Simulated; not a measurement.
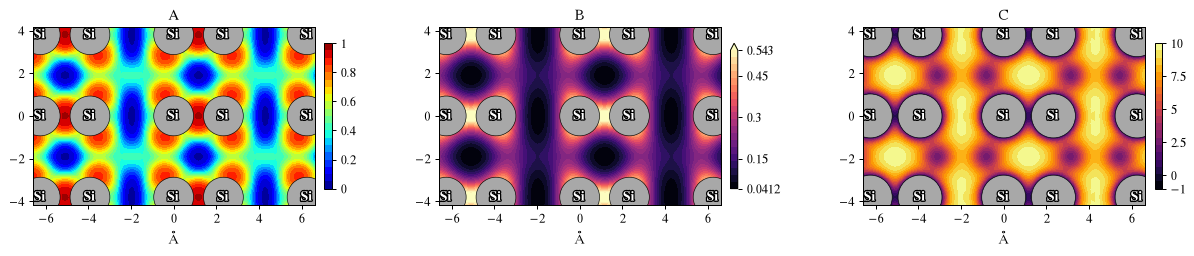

Si: 3 fields on the (11̄0) plane of the conventional cell, with unlabelled colour scales. Grey discs cover the atomic cores.

Space group P6₃/mmc; started from the 4H polytype prototype, which need not be the ambient phase.

All numbers below come from DFT, LDA, plane waves, PAW.

```cif
data_structure
_symmetry_space_group_name_H-M 'P 1'
_symmetry_Int_Tables_number 1
_cell_length_a 3.8098
_cell_length_b 3.8098
_cell_length_c 12.5196
_cell_angle_alpha 90.000
_cell_angle_beta 90.000
_cell_angle_gamma 120.000
_cell_volume 157.37
loop_
_atom_site_label
_atom_site_type_symbol
_atom_site_fract_x
_atom_site_fract_y
_atom_site_fract_z
_atom_site_occupancy
Si1 Si 0.00000 0.00000 0.90678 1
Si2 Si 0.33333 0.66667 0.15591 1
Si3 Si 0.00000 0.00000 0.40678 1
Si4 Si 0.66667 0.33333 0.65591 1
Si5 Si 0.00000 0.00000 0.09322 1
Si6 Si 0.33333 0.66667 0.34409 1
Si7 Si 0.00000 0.00000 0.59322 1
Si8 Si 0.66667 0.33333 0.84409 1
```

Q: Which field does each panel show? The fields are: electron localisation function, electrostatic potential energy of an electron and valence pseudo-density.

A: Panel A: electron localisation function. Panel B: valence pseudo-density. Panel C: electrostatic potential energy of an electron (low next to the atoms, rising into the space between them). From the grid: Si–Si (2.33 Å): the density is about 0.57 e/Å³ at the midpoint; the ELF peaks at about 0.95 between the atoms, as expected for localised, covalent bonding.

The LDA relaxation behind this (8 atoms in its input) took 4.5 s of wall time on 4 threads of Intel Xeon 6975P-C (Granite Rapids), with a peak memory of 0.55 GiB. Command: `dft run input.yaml --threads 4 --pin off --max-ram 7372MiB --backend cpu --events-out ev --progress --plain --runs-dir out`. The host was shared with other jobs. The program was a development build.
